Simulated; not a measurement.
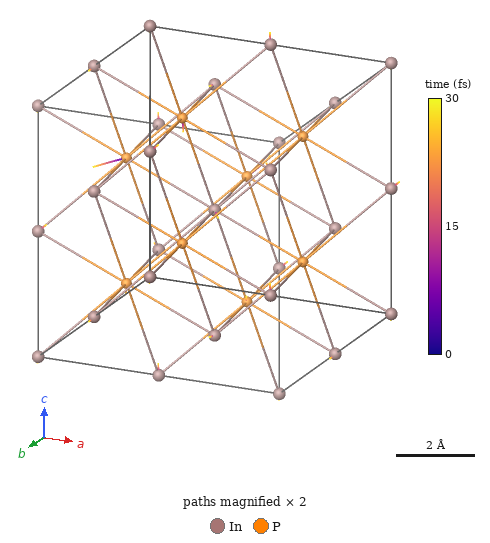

First-principles dynamics of a 16-atom cell of InP (built on the CsCl type), 30 fs long. Lines trace each atom's path, coloured by time; spheres stand at the starting positions. The excursions are magnified 2 times. Seen from a free direction in the simulation cell.

All numbers below come from DFT, r2SCAN, plane waves, PAW. Set-up: plane-wave cutoff 500 eV; k-point mesh 2 × 2 × 2; Fermi-Dirac smearing 0.112 eV; constant energy (NVE); velocities drawn for 1300 K; time step 1.5 fs.

> What do the traces tell about the motion?

In the second half of the run the atoms are, in the root-mean-square, this far from where they began (common drift taken out): P 0.22 Å, In 0.12 Å. The run lasts only 30 fs, too short to tell vibration from diffusion. The total energy stays between −0.059 and 0 meV per atom of its start. A straight-line fit has a slope that amounts to −0.072 meV per atom over 30 fs (under 0.1 % of the mean kinetic energy), and the ripple about it is 0.2 % of the kinetic energy's fluctuation. With a drift under 2 % and a ripple under 7 %, the integration is accurate.

Limits of the set-up: the k-point mesh may be coarse for a cell with partly filled bands.

Cost: the r2SCAN dynamics run behind this (16 atoms in its input) took 4.6 min of wall time on 4 threads of Arm Neoverse N1, with a peak memory of 1.7 GiB. Command: `dft run input.yaml --threads 4 --pin off --max-ram 3686MiB --backend cpu --events-out ev --progress --plain --runs-dir out`. The host was shared, and the program was a development build.
